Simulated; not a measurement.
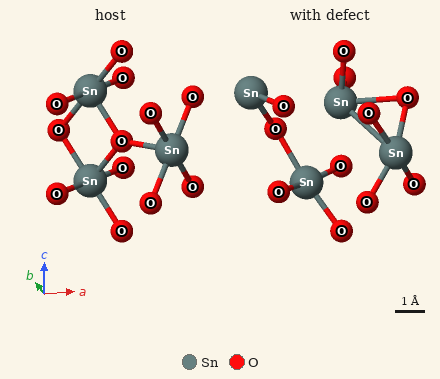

Left: perfect SnO$_{2}$. Right: the same region with one point defect, after relaxing the atoms in a supercell of 72 sites. Style: ball-and-stick. Shown: the atoms within 3.3 Å of one point, slightly off an axis.

All numbers below come from DFT, PBEsol, PAW, plane waves. Settings: plane-wave cutoff 420 eV; k-point mesh 1 × 1 × 1; mesh shifted by (0.25, 0.25, 0.25); collinear spin. Fermi-Dirac smearing of 0.01 eV. A uniform background neutralises the charged cell. The axes drawn are those of the host's conventional cell.

Q: What kind of defect was made?

A: An oxygen atom is replaced by tin.

The charge state of the cell is +3.

Q: How does the lattice respond?

A: In the host the O atom has 3 Sn at 2.07 Å; the Sn atom ends with 3 O at 2.01 to 2.39 Å. Of the host's atoms, a tin atom moves furthest from its site, by 2.08 Å. The Sn atom itself moves about 1.35 Å from where it was put, the exact value depending on how a shift of the host is counted. The cell ends without a net magnetic moment.

Limits of the set-up: the cell is charged, on a uniform background, and energies carry no finite-size correction.

Cost: the PBEsol relaxation behind this (72 atoms in its input) took 20 s (wall time) on one NVIDIA GB200 GPU, with 8 threads of Arm Neoverse V2. Launch command: `dft run in.yaml --threads 8 --pin off --max-ram 118750MiB --runs-dir r --events-out ev --progress --plain --backend cuda --devices 0, --max-vram 170GiB`. The machine was shared with other jobs. The program was a development build.
